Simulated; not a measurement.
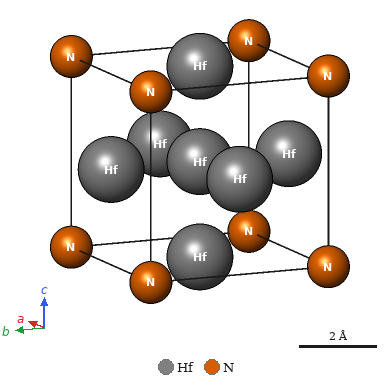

The crystal in a spheres-only representation, seen from a general direction. The edges of the conventional unit cell are marked.

Hf$_{4}$N, space group Pm-3m (No. 221), a = 5.09 Å, b = 5.09 Å, c = 5.09 Å, α = 90.00°, β = 90.00°, γ = 90.00°.

Run with an electronic-structure code, DFT PBE, scalar-relativistic, plane waves, PAW and these settings: wavefunction cutoff 420 eV, k-point mesh 8×8×8, Gaussian smearing of 0.1 eV, no spin polarisation.

**What is the band gap, if any?**

No gap: in this calculation bands cross the Fermi level.

**Is the cell compressed or stretched against its equilibrium volume?**

The computed pressure is 0.0 GPa, close to zero.

The model was built from a structure type filled with these elements by a generator (whether the compound takes this form wasn't checked). Earlier steps of the study may have refined or changed the cell and positions. It went into a calculation with the program.

Run time: the PBE single point behind this (5 atoms in its input) took 93 s (wall time) on one thread of Intel Xeon Platinum 8488C (Sapphire Rapids), with a peak memory of 0.74 GiB. The host was shared, and the program was a development build.
